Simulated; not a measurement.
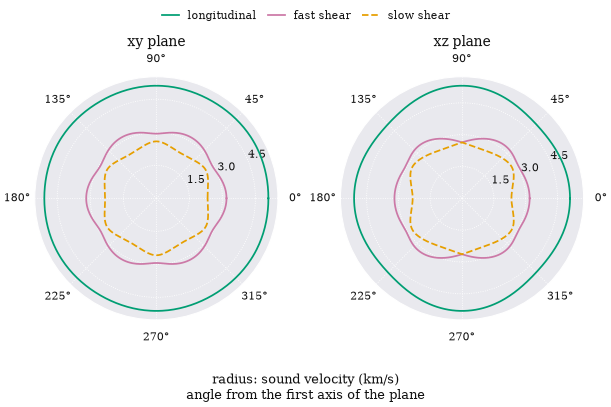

The plot gives the computed sound velocities against the direction of travel in the xy and xz planes, from the elastic constants and the density for Al₂InAs₃, space group P3m1 (No. 156) (cell built by us, not taken from a database).

Starting cell:
```xyz
6
Lattice="4.1552 0.0000 0.0000 -2.0776 3.5985 0.0000 0.0000 0.0000 10.1898" Properties=species:S:1:pos:R:3 pbc="T T T"
Al    0.0000    0.0000    0.0691
Al    2.0776    1.1995    3.3340
In    0.0000    2.3990    6.7757
As    0.0000    0.0000    7.7940
As    0.0000    2.3990    4.1065
As    2.0776    1.1995    0.8478
```

Calculation: elastic stress-strain coefficients at zero temperature from small strains of the given cell, Voigt order xx yy zz yz xz xy, Cartesian axes of the cell vectors; plane waves with PAW datasets, Γ-centred k mesh. Level: PBE, no spin polarisation.

wave cutoff 420 eV; k mesh 6×6×4; occupations fixed; ions relaxed; strain amplitude 0.002.

**How fast does sound travel along the Cartesian axes?**

Along x the longitudinal wave runs at 5.09 km/s and the transverse ones at 3.19 and 2.33 km/s; along y the longitudinal wave runs at 5.11 km/s and the transverse ones at 2.94 and 2.59 km/s; along z the longitudinal wave runs at 5.31 km/s and the transverse ones at 2.64 and 2.64 km/s; along x + y they run at 5.10, 3.09 and 2.43 km/s (density 4.29 g/cm³).

The PBE elastic-constant run behind this (6 atoms in its input) took 5.1 min (wall time) on 4 threads of Arm Neoverse V1, with a peak memory of 0.72 GiB. Command: `dft run input.yaml --threads 4 --pin off --max-ram 8192MiB --backend cpu --events-out ev --progress --plain --runs-dir out`. The host was shared, and the program was a development build.
